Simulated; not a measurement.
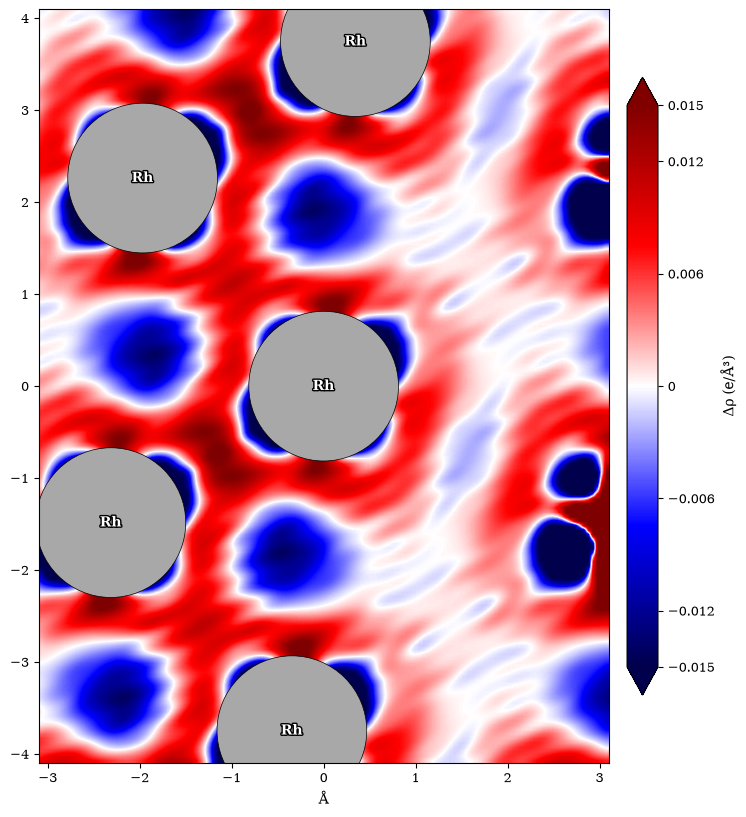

Rh2O3. Difference of the valence pseudo-densities of two functionals at the same geometry, on the (11̄0) plane of the calculation cell: one of PBE and r2SCAN less the other.

Both computed with an electronic-structure code (plane waves, PAW), on the same k-point mesh. Grey discs cover the atomic cores.

```cif
data_structure
_symmetry_space_group_name_H-M 'P 1'
_symmetry_Int_Tables_number 1
_cell_length_a 5.4958
_cell_length_b 5.4958
_cell_length_c 5.4958
_cell_angle_alpha 55.748
_cell_angle_beta 55.748
_cell_angle_gamma 55.748
_cell_volume 105.80
loop_
_atom_site_label
_atom_site_type_symbol
_atom_site_fract_x
_atom_site_fract_y
_atom_site_fract_z
_atom_site_occupancy
Rh1 Rh 0.84902 0.84902 0.84902 1
Rh2 Rh 0.34902 0.34902 0.34902 1
Rh3 Rh 0.15098 0.15098 0.15098 1
Rh4 Rh 0.65098 0.65098 0.65098 1
O1 O 0.45015 0.04985 0.75000 1
O2 O 0.04985 0.75000 0.45015 1
O3 O 0.54985 0.95015 0.25000 1
O4 O 0.25000 0.54985 0.95015 1
O5 O 0.95015 0.25000 0.54985 1
O6 O 0.75000 0.45015 0.04985 1
```

### Which was subtracted from which, and what does the map show?

It is PBE less r2SCAN. Against r2SCAN, PBE gives more density around Rh (+0.006 e/Å³ on average at 1.1 Å from the nucleus).

Wall-clock times with 10 atoms in the input: PBE band structure, 8.7 s; r2SCAN relaxation, 44 s. They ran on 2 threads of AMD EPYC 7R13 (Zen 3). Launch command: `dft run input.yaml --threads 2 --pin off --max-ram 18432MiB --backend cpu --events-out ev --progress --plain --runs-dir out`. Each time covers all that its run computed. The hosts were shared with other jobs. The program was a development build.
